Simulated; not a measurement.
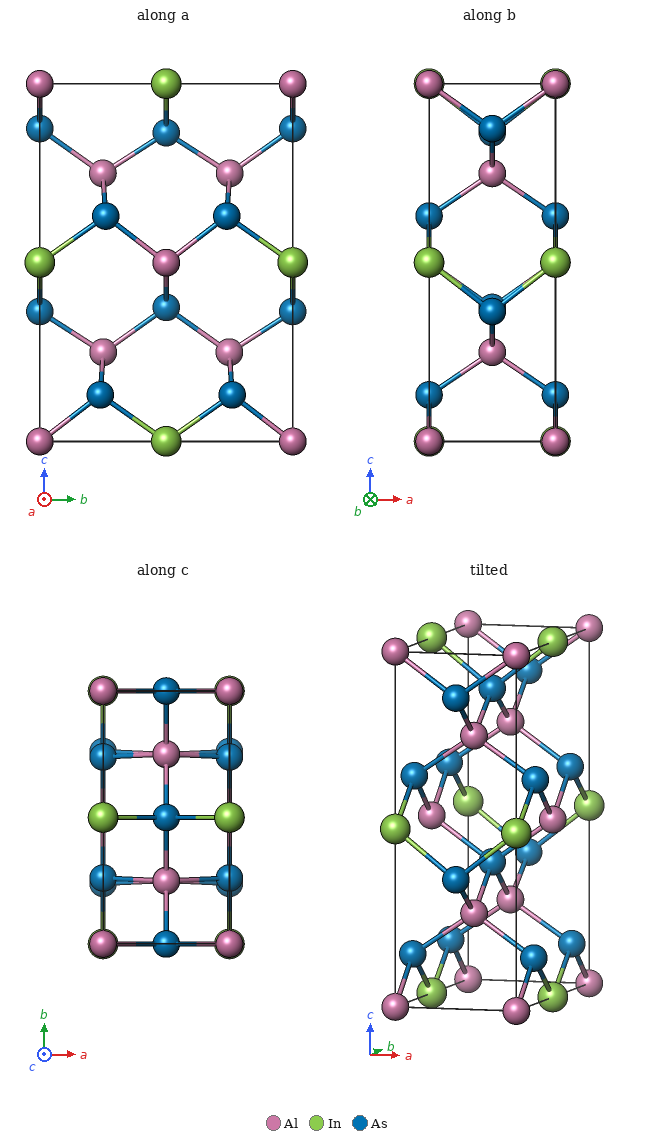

Structure drawing (ball-and-stick), viewed along the a axis, along the b axis, along the c axis and slightly off an axis. The parallelepiped is the conventional unit cell.

Lattice parameters: a = 4.1269 Å, b = 8.2594 Å, c = 11.6771 Å, α = 90.000°, β = 90.000°, γ = 90.000°.

Reconstruct the structure as a CIF with its space group and independent sites, with free fractional coordinates to two decimals.

```cif
data_structure
_symmetry_space_group_name_H-M 'A m m 2'
_symmetry_Int_Tables_number 38
_cell_length_a 4.1269
_cell_length_b 8.2594
_cell_length_c 11.6771
_cell_angle_alpha 90.000
_cell_angle_beta 90.000
_cell_angle_gamma 90.000
_cell_volume 398.02
loop_
_atom_site_label
_atom_site_type_symbol
_atom_site_symmetry_multiplicity
_atom_site_Wyckoff_symbol
_atom_site_fract_x
_atom_site_fract_y
_atom_site_fract_z
_atom_site_occupancy
Al1 Al 2 a 0.00 0.50 0.50 1
Al2 Al 4 e 0.50 0.25 0.25 1
In1 In 2 a 0.00 0.50 0.00 1
As1 As 4 d 0.00 0.76 0.13 1
As2 As 2 b 0.50 0.50 0.86 1
As3 As 2 b 0.50 0.50 0.3751 1
```

It derives from a structure type filled with these elements by a generator (whether the compound takes this form wasn't checked). Earlier steps of the study, as a rule a relaxation of our own, may have changed the cell and positions, so they can lie some per cent off the listed ones. It was run through an electronic-structure code as a DFT input.

Time and hardware: the PBE single point behind this (8 atoms in its input) needed 81 s (wall time) on 4 threads of Intel Xeon Platinum 8259CL (Skylake/Cascade Lake), with a peak memory of 1.4 GiB. The command was `dft run input.yaml --threads 4 --pin off --max-ram 8192MiB --backend cpu --events-out ev --progress --plain --runs-dir out`. The host was shared with other jobs. The program was a development build.
